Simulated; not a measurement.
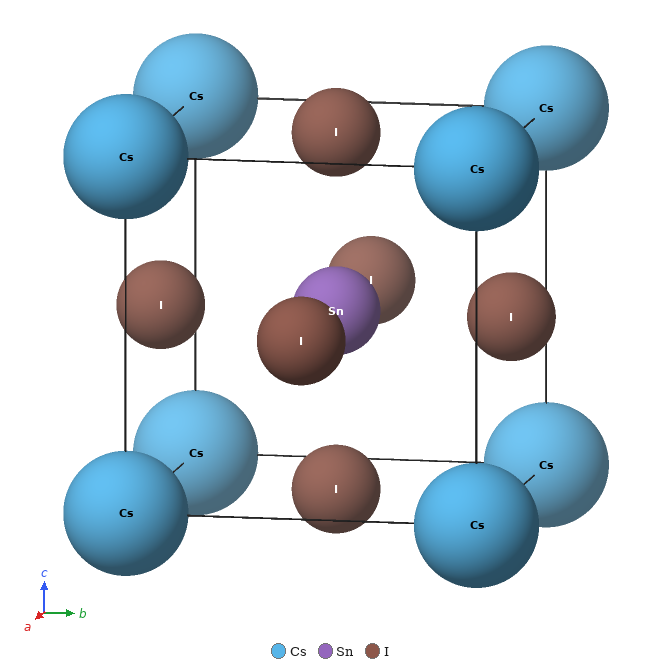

Structure drawing (spheres-only), viewed slightly off an axis. Thin lines show the unit cell, with boundary atoms drawn in all their periodic places.

CsSnI3, a = 6.179 Å, b = 6.179 Å, c = 6.259 Å, α = 90.00°, β = 90.00°, γ = 90.00°. Strictly the space group is P4/mmm (No. 123, within 0.01 Å). It is a distorted form of a primitive cubic structure, space group Pm-3m (No. 221) within 0.25 Å: cubic perovskite. The cell started as a structure type filled with these elements by a generator (whether the compound takes this form wasn't checked). The cell was then strained or its atoms displaced on purpose. It was the input of a calculation with the program.

This one geometry was computed with an electronic-structure code (DFT, plane waves, PAW) at three levels of theory: r2SCAN, HSE06 and PBE. It was relaxed with r2SCAN and then strained.

How does the band gap change with the level of theory?

Answer. PBE: a gap of 0.25 eV, direct; r2SCAN: a gap of 0.36 eV, direct; HSE06: a gap of 0.71 eV, direct.

Collect the results in a table.

Answer.
| level | cutoff (eV) | k-mesh of the run's cell | gap (eV) | pressure (GPa) |
| --- | --- | --- | --- | --- |
| r2SCAN | 500 | 4×4×4 | 0.36 | 0.3 |
| HSE06 | 420 | 2×2×2 | 0.71 | 1.8 |
| PBE | 420 | 4×4×4 | 0.25 | 0.8 |

Gaps are taken on the k-mesh, the band path or extra points of each run.

Wall-clock times with 5 atoms in the input: PBE single point, 7.8 s; r2SCAN single point, 14 s; HSE06 single point, 66 s. They ran on 2 threads (processor not recorded). Launch command: `dft run input.yaml --threads 2 --pin off --max-ram 2211MiB --backend cpu --events-out ev --progress --plain --runs-dir out`. The times give a sense of scale, and aren't a controlled comparison. The program was a development build.
